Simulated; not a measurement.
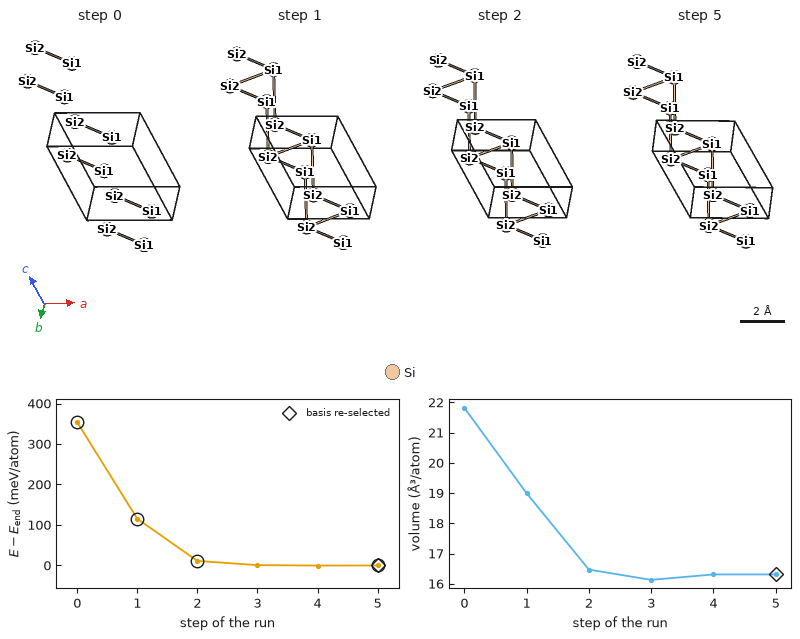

Frames of a relaxation of solid Si (a generated structure, set up in I4/mmm) (coarse preliminary run), marked on the history of the run. The picture is a ball-and-stick view of the cell of the calculation, repeated 1 × 2 × 2 with one cell outlined, seen from a free direction.

Theory: DFT PBE, scalar-relativistic, plane waves, PAW.

Input file:
```yaml
crystal:
  lattice:
    - [-2.02094346, 2.02094346, 2.67149412]
    - [2.02094346, -2.02094346, 2.67149412]
    - [2.02094346, 2.02094346, -2.67149412]
  atoms:
    - { symbol: Si, position: [0.73762837, 0.73762837, 0.0] }
    - { symbol: Si, position: [0.26237163, 0.26237163, 0.0] }
basis:
  ecutwfc: 420
kpoints:
  mp_grid: { grid: [6, 6, 6] }
hamiltonian:
  xc: pbe
scf:
  occupations: { method: gaussian, width: 0.1 }
  lower_state_search: "off"
output:
  forces: true
  stress: true
  eigenvalues: true
relax:
  adjacent_minimum: "off"
  f_tol: 0.04
  max_steps: 70
  cell: { stress_tol: 0.4 }
```

Command:
```bash
dft run input.yaml --threads 1 --pin off --max-ram 2560MiB --backend cpu --events-out ev --progress --plain --runs-dir out
```

What happens along the run?

The largest moves relative to the cell, 0.063 Å, are those of Si1 and Si2. Si1 goes along [1 1 0]. The drawn cell changes as follows: a = b = c 3.912 → 3.590 Å (−8.2 %), α 117.8° → 120.2°, β 117.8° → 120.2°, γ 93.9° → 89.7°; the volume changes by −25.3 %. Near-neighbour distances that change, for instance: Si1–Si2 2.861 → 2.531 Å, Si1–Si2 (another image) 2.804 → 2.547 Å, Si1–Si2 (another image) 2.539 → 2.546 Å. Within 0.06 Å the space group is I4/mmm at the start and Pm-3m at the end; at a tighter tolerance it can be lower. Over 4 accepted moves (5 points after the start) the energy falls by 354 meV per atom. Largest force component: 0.39 eV/Å at the start, 0.0016 eV/Å at the end. Pressure: −14.27 GPa at the start and −0.15 GPa at the end. The SCF was repeated once at an unchanged geometry on a basis and grid sized afresh for the cell, which shifted the energy by 0.1 meV per atom at most. Energy changes below include the shifts from bases selected anew. From step 0 to 1: Si atoms move most (0.04 Å), volume −12.9 %, energy −239 meV per atom. From step 1 to 2: Si atoms move most (0.03 Å), volume −13.3 %, energy −104 meV per atom. From step 2 to 5: volume −1.0 %, energy −11.3 meV per atom.

Timing: the PBE cell relaxation behind this (2 atoms in its input) needed 9 s on one thread of Arm Neoverse N1, with a peak memory of 0.28 GiB. The host was shared with other jobs. The program was a development build.
